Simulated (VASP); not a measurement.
**MgO: band-structure calculation**

System: MgO (F-43m, 2 atoms in the cell).
Method: DFT, r2SCAN, plane waves, PAW (VASP 6.6.1).

The structure was built on a prototype by a generator. The geometry comes from this level: r2SCAN (a point of a series of strains). It belongs to a series of runs on one base structure; here: hydrostatic strain +6.0%.

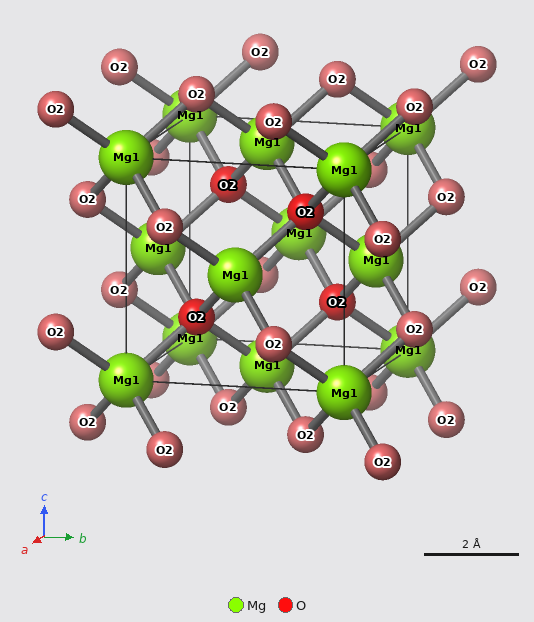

Figure 1. The input geometry (ball-and-stick view of the cell 4 times as large as that of the calculation, set on its symmetry axes, seen slightly off an axis; neighbours outside the cell are drawn fainter; atoms are numbered from 1 in the order of the input). Near neighbours in the crystal (not all of them lie inside the picture): Mg has 4 O at 2.09 Å; O has 4 Mg at 2.09 Å.

### INCAR
```
ENCUT = 520.000000
SIGMA = 0.010000
EDIFF = 1.00e-07
ALGO = Normal
METAGGA = R2SCAN
PREC = Accurate
IBRION = -1
ISIF = 2
ISMEAR = 0
NBANDS = 11
NELM = 120
NSW = 0
LASPH = .TRUE.
LCHARG = .TRUE.
LELF = .TRUE.
LWAVE = .FALSE.
LREAL = .FALSE.
```

### KPOINTS
```
KPOINTS created by Atomic Simulation Environment
0
Gamma
10 10 10
0 0 0
```

### KPOINTS_OPT
```
special points
6
Reciprocal
0.0000000000 0.0000000000 0.0000000000 1
-0.5000000000 -0.5000000000 0.0000000000 1
-0.3750000000 -0.3750000000 0.2500000000 1
-0.3750000000 0.0000000000 0.3750000000 1
0.0000000000 0.0000000000 0.5000000000 1
-0.5000000000 -0.2500000000 0.2500000000 1
```

### POSCAR
```
Mg O
 1.0000000000000000
     0.0000000000000000    2.4184696010000000    2.4184696010000000
     2.4184696010000000    0.0000000000000000    2.4184696010000000
     2.4184696010000000    2.4184696010000000    0.0000000000000000
 Mg  O
   1   1
Cartesian
  0.0000000000000000  0.0000000000000000  0.0000000000000000
  1.2092348005000000  1.2092348005000000  1.2092348005000000
```

Machine: 1 CPU thread, shared host.

Run as:
```bash
mpirun -np 1 vasp_std
```

### OSZICAR
```
N       E                     dE             d eps       ncg     rms          rms(c)
DAV:   1     0.147312475704E+02    0.14731E+02   -0.43398E+03  1090   0.636E+02
DAV:   2    -0.189748876931E+02   -0.33706E+02   -0.32600E+02  1183   0.140E+02
DAV:   3    -0.201168660173E+02   -0.11420E+01   -0.11411E+01  1278   0.251E+01
DAV:   4    -0.201210026948E+02   -0.41367E-02   -0.41366E-02  1136   0.175E+00
DAV:   5    -0.201210236199E+02   -0.20925E-04   -0.20925E-04  1240   0.122E-01    0.769E+00
DAV:   6    -0.154011798032E+02    0.47198E+01   -0.98772E+00  1160   0.148E+01    0.236E+00
DAV:   7    -0.155607960418E+02   -0.15962E+00   -0.12944E-01  1097   0.254E+00    0.164E+00
DAV:   8    -0.155936213177E+02   -0.32825E-01   -0.10268E-01  1061   0.322E+00    0.607E-01
DAV:   9    -0.155905747602E+02    0.30466E-02   -0.62470E-02  1193   0.155E+00    0.370E-01
DAV:  10    -0.155895667061E+02    0.10081E-02   -0.15474E-02  1121   0.756E-01    0.386E-02
DAV:  11    -0.155895107010E+02    0.56005E-04   -0.48119E-04  1163   0.140E-01    0.573E-03
DAV:  12    -0.155895106609E+02    0.40107E-07   -0.63254E-06  1154   0.243E-02    0.947E-03
DAV:  13    -0.155895087065E+02    0.19544E-05   -0.86132E-06  1199   0.173E-02    0.972E-04
DAV:  14    -0.155895085799E+02    0.12656E-06   -0.10001E-07   901   0.232E-03    0.149E-04
DAV:  15    -0.155895085581E+02    0.21823E-07   -0.62435E-09   559   0.481E-04
   1 F= -.15589509E+02 E0= -.15589509E+02  d E =-.887034E-24
       N       E                     dE             ncg
DAV:   1     0.335761179028E+03   -0.16510E+04      156
DAV:   2     0.192530943799E+03   -0.14323E+03      155
DAV:   3     0.188555444366E+03   -0.39755E+01      173
DAV:   4     0.188544338043E+03   -0.11106E-01      147
DAV:   5     0.188544283046E+03   -0.54997E-04      158
DAV:   6     0.188544282630E+03   -0.41599E-06      156
DAV:   7     0.188544282626E+03   -0.33677E-08      115
```

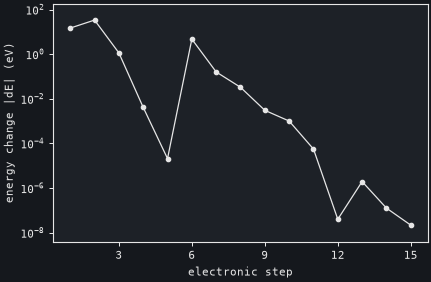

Figure 2. Convergence of the self-consistent field: energy change |dE| against the electronic step. It takes 15 electronic steps. The density is held fixed in the first few steps, and dE rises again when its update begins.

### Parts of OUTCAR
```
k-points           NKPTS =     47   k-points in BZ     NKDIM =     47   number of bands    NBANDS=     11

   NELECT =       8.0000    total number of electrons

   dimension x,y,z NGX =    28 NGY =   28 NGZ =   28
   dimension x,y,z NGXF=    56 NGYF=   56 NGZF=   56

  energy-cutoff  :      520.00
  volume of cell :       28.29
      direct lattice vectors                 reciprocal lattice vectors
     0.000000000  2.418469601  2.418469601    -0.206742313  0.206742313  0.206742313
     2.418469601  0.000000000  2.418469601     0.206742313 -0.206742313  0.206742313
     2.418469601  2.418469601  0.000000000     0.206742313  0.206742313 -0.206742313

 k-points in reciprocal lattice and weights: KPOINTS created by Atomic Simulation Env
   0.00000000  0.00000000  0.00000000       0.001
   0.10000000  0.00000000  0.00000000       0.008
   0.20000000  0.00000000  0.00000000       0.008
   0.30000000  0.00000000  0.00000000       0.008
   0.40000000  0.00000000  0.00000000       0.008
   0.50000000  0.00000000  0.00000000       0.004
   0.10000000  0.10000000  0.00000000       0.006
   0.20000000  0.10000000  0.00000000       0.024
   0.30000000  0.10000000  0.00000000       0.024
   0.40000000  0.10000000  0.00000000       0.024
   0.50000000  0.10000000  0.00000000       0.024
  -0.40000000  0.10000000  0.00000000       0.024
  -0.30000000  0.10000000  0.00000000       0.024
  -0.20000000  0.10000000  0.00000000       0.024
  -0.10000000  0.10000000  0.00000000       0.012
   0.20000000  0.20000000  0.00000000       0.006
   0.30000000  0.20000000  0.00000000       0.024
   0.40000000  0.20000000  0.00000000       0.024
   0.50000000  0.20000000  0.00000000       0.024
  -0.40000000  0.20000000  0.00000000       0.024
  -0.30000000  0.20000000  0.00000000       0.024
  -0.20000000  0.20000000  0.00000000       0.012
   0.30000000  0.30000000  0.00000000       0.006
   0.40000000  0.30000000  0.00000000       0.024
   0.50000000  0.30000000  0.00000000       0.024
  -0.40000000  0.30000000  0.00000000       0.024
  -0.30000000  0.30000000  0.00000000       0.012
   0.40000000  0.40000000  0.00000000       0.006
   0.50000000  0.40000000  0.00000000       0.024
  -0.40000000  0.40000000  0.00000000       0.012
   0.50000000  0.50000000  0.00000000       0.003
   0.30000000  0.20000000  0.10000000       0.024
   0.40000000  0.20000000  0.10000000       0.048
   0.50000000  0.20000000  0.10000000       0.048
  -0.40000000  0.20000000  0.10000000       0.024
   0.40000000  0.30000000  0.10000000       0.024
   0.50000000  0.30000000  0.10000000       0.048
  -0.40000000  0.30000000  0.10000000       0.048
  -0.30000000  0.30000000  0.10000000       0.048
  -0.20000000  0.30000000  0.10000000       0.024
   0.50000000  0.40000000  0.10000000       0.024
  -0.40000000  0.40000000  0.10000000       0.048
  -0.30000000  0.40000000  0.10000000       0.024
  -0.40000000  0.50000000  0.10000000       0.012
  -0.40000000  0.40000000  0.20000000       0.024
  -0.30000000  0.40000000  0.20000000       0.024
  -0.30000000  0.50000000  0.20000000       0.012

 E-fermi :  -0.3583

 k-point     1 :       0.0000    0.0000    0.0000
  band No.  band energies     occupation
      1     -16.8144      2.00000
      2      -0.4250      2.00000
      3      -0.4250      2.00000
      4      -0.4250      2.00000
      5       2.9383      0.00000
      6      15.5909      0.00000
      7      15.5909      0.00000
      8      15.5909      0.00000
      9      19.1158      0.00000
     10      19.1158      0.00000
     11      19.1159      0.00000

 k-point     2 :       0.1000    0.0000    0.0000
  band No.  band energies     occupation
      1     -16.7748      2.00000
      2      -0.8332      2.00000
      3      -0.4424      2.00000
      4      -0.4424      2.00000
      5       3.4492      0.00000
      6      14.7480      0.00000
      7      15.5859      0.00000
      8      15.5859      0.00000
      9      17.9027      0.00000
     10      17.9027      0.00000
     11      18.5702      0.00000

 k-point     3 :       0.2000    0.0000    0.0000
  band No.  band energies     occupation
      1     -16.6693      2.00000
      2      -1.6180      2.00000
      3      -0.4874      2.00000
      4      -0.4874      2.00000
      5       4.5385      0.00000
      6      13.0668      0.00000
      7      15.1865      0.00000
      8      15.1865      0.00000
      9      17.6928      0.00000
     10      17.6928      0.00000
     11      18.0287      0.00000

 k-point     4 :       0.3000    0.0000    0.0000
  band No.  band energies     occupation
      1     -16.5348      2.00000
      2      -2.3435      2.00000
      3      -0.5415      2.00000
      4      -0.5415      2.00000
      5       5.7712      0.00000
      6      11.3476      0.00000
      7      14.4767      0.00000
      8      14.4767      0.00000
      9      17.8533      0.00000
     10      18.4894      0.00000
     11      18.4894      0.00000

 k-point     5 :       0.4000    0.0000    0.0000
  band No.  band energies     occupation
      1     -16.4224      2.00000
      2      -2.8339      2.00000
      3      -0.5843      2.00000
      4      -0.5843      2.00000
      5       6.9988      0.00000
      6       9.8159      0.00000
      7      13.9578      0.00000
      8      13.9578      0.00000
      9      17.9917      0.00000
     10      19.5713      0.00000
     11      19.5713      0.00000

 [... the levels of 41 k-points are left out ...]

 k-point    47 :      -0.3000    0.5000    0.2000
  band No.  band energies     occupation
      1     -16.2445      2.00000
      2      -2.1054      2.00000
      3      -1.6524      2.00000
      4      -1.3022      2.00000
      5       7.1957      0.00000
      6      10.9865      0.00000
      7      12.2884      0.00000
      8      12.8223      0.00000
      9      17.7848      0.00000
     10      20.4430      0.00000
     11      22.1468      0.00000

  Total       -2.8312291     -2.8312291     -2.8312291      0.0000000      0.0000000      0.0000000
  in kB     -160.3369829   -160.3369829   -160.3369829      0.0000000      0.0000000      0.0000000
  external PRESSURE =    -160.3369829 kB  Pullay stress =       0.0000000 kB

 POSITION                                       TOTAL-FORCE (eV/Angst)
 -----------------------------------------------------------------------------------
      0.00000      0.00000      0.00000         0.000000     -0.000000     -0.000000
      1.20923      1.20923      1.20923        -0.000000      0.000000      0.000000
 -----------------------------------------------------------------------------------
    total drift:                               -0.000003     -0.000003     -0.000003

  FREE ENERGIE OF THE ION-ELECTRON SYSTEM (eV)
  ---------------------------------------------------
  free  energy   TOTEN  =       -15.5895085581 eV

  energy  without entropy=      -15.5895085581  energy(sigma->0) =      -15.58950856
```

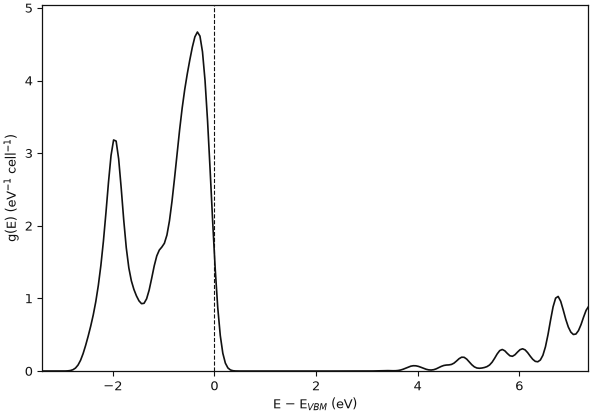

Figure 3. Density of states (the curve is built from the levels of the k mesh with Gaussians 0.3 eV wide, which also blur the band edges), with energies from the valence-band top. There is a gap of 3.36 eV on the k-point mesh. Small ripples come from the finite k-point mesh.

### Results in brief

| quantity | value |
| --- | --- |
| outcome | converged |
| space group (tolerance 0.01 Å) | F-43m (216) |
| electrons treated | 8 |
| free energy | −15.5895 eV |
| Fermi energy | −0.358 eV |
| band gap | 3.36 eV |
| pressure | −16.03 GPa |
| largest force (length of the vector) | under 0.001 eV/Å |
| wall time | 34 s |
| peak memory | 0.18 GiB |

The cell is under a tension of 16.0 GPa at this level, so it is not at its volume of zero pressure.

Hardware: one MPI rank of Intel Xeon 6975P-C. The machine was shared with other jobs.
